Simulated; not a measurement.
# Run report: Mg$_{26}$Zn$_{6}$O$_{32}$, single-point calculation (part 2 of 2)

The same run, continued: Mg$_{26}$Zn$_{6}$O$_{32}$ (P1, 64 atoms in the cell); DFT, HSE06, PAW, plane waves; cutoff 420 eV, 1×1×1 k-mesh, Fermi–Dirac smearing of 0.01 eV. The structure was built on a prototype by a generator; it need not be a known phase.

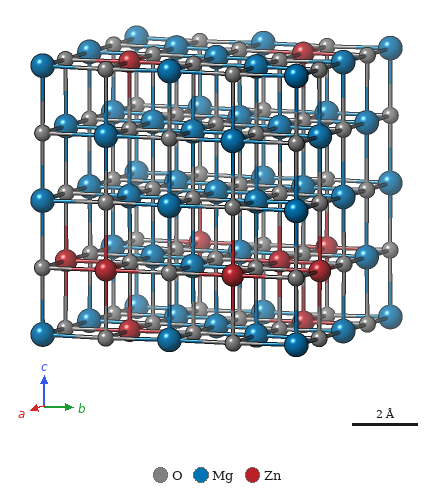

Figure 1. The structure (ball-and-stick view of the cell of the calculation, seen slightly off an axis).

```
hybrid outer 2: dexx = +5.104e-6 eV, tail = 1.19e-7 eV, Δε = 2.44e-3 eV (about 5.54e-5 eV left of the loop's levels), ΔF = 1.74e-3 eV/Å (tail 2.89e-4)
NSCF: frozen V_eff on 1 k-points
hybrid SCF converged: 2 outer / 13 inner (+3 warm-up), last move |dexx| = 5.10e-6 eV, tail = 1.19e-7 eV
Stability not checked: this state was not tested for a lower state beside it, because the functional holds exact exchange (a hybrid, or Hartree-Fock), whose exchange loop this test does not read (fock_operator; see scf.lower_state_search)
Free energy (F): -88171.360496 eV
Harris-Foulkes:  -88171.360496 eV  (|F-HF|=1.63e-8)
Internal energy: -88171.360496 eV  (E = F + TS)
E sigma→0 (E₀):  -88171.360496 eV
Fermi energy:    10.225201 eV
--- Per-component energies (eV) ---
  E_band       = -8586.825230
  E_kinetic    = 8523.212039
  E_local      = -52118.970635  (includes V_loc(G=0)·N_el)
  E_nonlocal   = 7703.752855
  E_hartree    = 18763.512947
  E_xc         = -3209.315228
  E_vxc        = -3495.126460  (∫ρ·V_xc dr)
  E_exx        = -2227.807930  (= α·E_x^exact, valence–valence)
  E_paw        = -22239.802644  (= ΣΔE_a)
  E_vpaw       = -2271.185945  (= ΣTr[D̂ρ^β])
  E_aug_tail   = 0.076915  (compensation charges beyond the density's cutoff)
  E_ewald      = -43368.102788
  E_core_change = 2.083976  (= ΣΔE_core)
  E_smearing   = -0.000000  (= −TS)
  E_closure    = -0.000002  (closes the sum)
  Σ components = -88171.360496   (vs F -88171.360496, Δ=0.00e0)
--- Forces (eV/Å), atoms counted from 1 ---
  atom   1  O     -0.01132522    -0.00719940    -0.00294829
  atom   2  O     -0.00635237     0.00218985    -0.00628888
  atom   3  O      0.00056325     0.00707839     0.01913471
  atom   4  O     -0.00560909    -0.00121574    -0.01231444
  atom   5  O      0.01730194    -0.01079096     0.00028205
  atom   6  O     -0.00190949    -0.01959884    -0.00986536
  atom   7  O     -0.00260557     0.00201856    -0.00202066
  atom   8  O      0.00604961     0.01288884    -0.00695755
  atom   9  O      0.01685372     0.00208781    -0.04401952
  atom  10  O     -0.00237439    -0.01363272     0.01738121
  atom  11  O     -0.00241688     0.02036098    -0.04322787
  atom  12  O     -0.02184329    -0.00682057     0.03297802
  atom  13  O      0.00920706     0.00445327    -0.01048375
  atom  14  O     -0.00419978    -0.00493500     0.01798170
  atom  15  O      0.02240832     0.00347307    -0.04292087
  atom  16  O      0.00042626    -0.00402306     0.01790297
  atom  17  O      0.03149516     0.00704481    -0.01334269
  atom  18  O      0.00932454     0.00122782     0.00641364
  atom  19  O      0.01226224    -0.01566497    -0.00745258
  atom  20  O      0.00161721    -0.00201055     0.00852022
  atom  21  O     -0.02420369     0.03793217    -0.00730742
  atom  22  O     -0.00976435     0.01005793     0.00857233
  atom  23  O      0.00293780    -0.01279197    -0.00048676
  atom  24  O     -0.00208156    -0.01057940     0.00923529
  atom  25  O      0.00914816    -0.00259382     0.01140524
  atom  26  O      0.01121937     0.00246897    -0.01918109
  atom  27  O      0.00977239    -0.01983780     0.03768306
  atom  28  O      0.00854223     0.00588359    -0.00203936
  atom  29  O     -0.06019232     0.03404393     0.03671541
  atom  30  O     -0.00309396     0.01704227    -0.00209558
  atom  31  O     -0.00973985    -0.02907960     0.02747862
  atom  32  O     -0.00075331    -0.00911030    -0.01896163
  atom  33  Mg     0.02092411    -0.00319698    -0.06740192
  atom  34  Mg     0.02286560    -0.00025677     0.06810131
  atom  35  Mg    -0.00111036    -0.00038146    -0.04658685
  atom  36  Mg    -0.00247340     0.00293471     0.04687592
  atom  37  Mg    -0.02056922     0.01999456    -0.03951319
  atom  38  Mg    -0.02287721     0.02310649     0.03948654
  atom  39  Mg     0.00247591    -0.02097581    -0.01664582
  atom  40  Mg     0.00218466    -0.02190404     0.01560060
  atom  41  Mg     0.01987594    -0.00211787    -0.01622875
  atom  42  Mg     0.02355509    -0.00262049     0.01764046
  atom  43  Mg     0.00059122     0.00130705     0.04401256
  atom  44  Mg    -0.02230010     0.02375113     0.03667558
  atom  45  Mg     0.00044478    -0.02081615    -0.07060542
  atom  46  Mg     0.00268976    -0.02305038     0.06937678
  atom  47  Mg     0.02689801     0.05063302     0.02019496
  atom  48  Mg    -0.00229713     0.02245264    -0.01968189
  atom  49  Mg     0.02738234    -0.04756097     0.01943399
  atom  50  Mg    -0.00187591    -0.02329289    -0.02064654
  atom  51  Mg     0.00273348    -0.02862308    -0.01880493
  atom  52  Mg    -0.03015921    -0.00639748     0.02163360
  atom  53  Mg     0.00208711     0.02716292    -0.02022800
  atom  54  Mg     0.02232776    -0.00199909    -0.01781287
  atom  55  Mg    -0.02878518     0.00264503    -0.01971238
  atom  56  Mg    -0.04264192     0.02220705     0.02049610
  atom  57  Mg    -0.02370284    -0.00160130    -0.02127727
  atom  58  Mg     0.02688691     0.00190744    -0.01878358
  atom  59  Zn    -0.00186446     0.00153537    -0.02808920
  atom  60  Zn    -0.01248279     0.01253642    -0.02063531
  atom  61  Zn    -0.01870986     0.00621773     0.01039828
  atom  62  Zn     0.02643150     0.01133554     0.01126085
  atom  63  Zn    -0.00033513    -0.01119586     0.01103094
  atom  64  Zn     0.00085339    -0.01381200     0.01112013
  max |Σ_I F_I| component: 4.55e-4 eV/Å
--- Band table (eV) ---
  k-point 0: bands = ["-69.6065", "-69.5932", "-69.5881", "-69.5856", "-69.5852", "-69.5827", "-69.5814", "-69.5789", "-69.5726", "-69.5676", ... 116 levels left out ..., "-10.2748", "-10.2587", "-10.2127", "-10.1484", "-10.1322", "-10.0725", "-10.0364", "-10.0283", "-10.0143", "-9.9816", "0.8537", "0.9819", "0.9935", "1.0501", "1.0861", "1.2065", "1.2891", "1.3224", "1.3306", "1.3896", "1.4008", "1.4417", "1.4833", "1.5530", "1.5589", "1.5960", "1.6339", "1.6697", "1.7041",
      "1.7339", "1.7638", "1.7720", "1.7966", "1.8017", "1.8291", "1.9064", "1.9313", "1.9505", "2.0213", "2.0681", "2.4346", "2.5163", "2.6099", "2.6147", "2.6268", "2.7670", "2.8868", "3.1233", "3.1777", "3.3658", "3.3799", "3.4647", "3.5190", "3.6337", "3.6812", "3.7120", "3.7378", "3.7730", "3.7880", "3.8217", "3.8581", "3.8890", "3.9201", "3.9807", "3.9930", "4.0070", "4.0329", "4.0517", "4.1535",
      "4.1728", "4.2348", "4.3145", "4.4384", "4.4751", "4.4955", "4.5627", "4.8022", "4.8573", "4.9081", "4.9377", "4.9855", "5.0065", "5.0154", "5.0346", "5.0512", "5.1300", "5.1621", "5.1993", "5.2269", "5.2384", "5.2616", "5.2835", "5.3051", "5.4290", "5.5101", "5.5302", "5.5440", "5.5581", "5.5687", "5.5867", "5.6096", "6.1561", "6.1961", "6.2103", "6.2312", "6.2548", "6.2635", "6.2688", "6.2919",
      "6.3047", "6.3152", "6.3279", "6.3327", "6.3661", "6.3854", "6.3881", "6.4128", "6.4203", "6.4276", "6.4328", "6.4529", "6.4641", "6.4646", "6.6986", "6.8361", "6.8954", "6.9047", "6.9794", "7.0357", "7.0398", "7.0477", "7.0529", "7.1086", "7.2306", "7.3074", "7.7028", "12.7476", "15.5223", "15.6211", "15.9694", "16.2437", "16.3410", "16.3548", "16.4133", "16.4963", "16.5227", "16.9029", "17.2585", "17.6618",
      "17.7858", "17.9762", "18.0445", "18.1337", "18.1703", "18.2245", "18.2701", "18.2775", "18.3549", "18.4036", "18.4159", "18.4511", "18.4668", "18.4743", "18.5138", "18.7707", "19.4362", "20.0337", "20.1898", "20.2304", "20.3298", "20.3667", "20.3747", "20.3993", "20.4575", "20.4787", "20.5409", "20.5685", "20.6099", "20.6439", "20.6495", "20.6808", "20.7163", "20.7457", "20.7784", "20.8045", "20.8157", "20.8330", "20.8426", "20.8562",
      "20.8731", "20.8834", "20.9170", "20.9585", "20.9675", "21.0205", "21.0425", "21.0720", "21.1198", "21.1602", "21.1718"]
--- Löwdin populations: 64 sites ---
  site symbol       q [e]
     0      O      7.3967
     1      O      7.4171
     2      O      7.3969
     3      O      7.4171
     4      O      7.3775
     5      O      7.3966
     6      O      7.3973
     7      O      7.4170
     8      O      7.3768
     9      O      7.3967
    10      O      7.3773
    11      O      7.3969
    12      O      7.3961
    13      O      7.4166
    14      O      7.3773
    15      O      7.3967
    16      O      7.3563
    17      O      7.4169
    18      O      7.3752
    19      O      7.4170
    20      O      7.3781
    21      O      7.4168
    22      O      7.3974
    23      O      7.4169
    24      O      7.3965
    25      O      7.4165
    26      O      7.3558
    27      O      7.3963
    28      O      7.3583
    29      O      7.3962
    30      O      7.3557
    31      O      7.4165
    32     Mg      8.4429
    33     Mg      8.4421
    34     Mg      8.4422
    35     Mg      8.4416
    36     Mg      8.4424
    37     Mg      8.4417
    38     Mg      8.4420
    39     Mg      8.4414
    40     Mg      8.4422
    41     Mg      8.4412
    42     Mg      8.4422
    43     Mg      8.4423
    44     Mg      8.4430
    45     Mg      8.4420
    46     Mg      8.4430
    47     Mg      8.4413
    48     Mg      8.4422
    49     Mg      8.4413
    50     Mg      8.4418
    51     Mg      8.4430
    52     Mg      8.4413
    53     Mg      8.4416
    54     Mg      8.4415
    55     Mg      8.4424
    56     Mg      8.4410
    57     Mg      8.4416
    58     Zn     10.5454
    59     Zn     10.5454
    60     Zn     10.5445
    61     Zn     10.5474
    62     Zn     10.5496
    63     Zn     10.5474
  spilling = 0.008802 (of n_electrons = 524.000000)
```

### Results in brief

```json
{"quantity": "outcome", "value": "converged"}
{"quantity": "space group (tolerance 0.01 Å)", "value": "P1 (1)"}
{"quantity": "electrons treated", "value": "524"}
{"quantity": "free energy", "value": "−88171.3605 eV"}
{"quantity": "Fermi energy", "value": "10.225 eV"}
{"quantity": "largest force (length of the vector)", "value": "0.078 eV/Å"}
{"quantity": "wall time", "value": "11 s (CPU time 38 s)"}
{"quantity": "peak memory", "value": "3.2 GiB"}
```

### Notes

The k-point mesh may be coarse for a cell of this size, so the results may not be converged.

Hardware: one NVIDIA GB300 GPU, with 32 threads of Arm Neoverse V2. The host was shared with other jobs. The program was a development build.
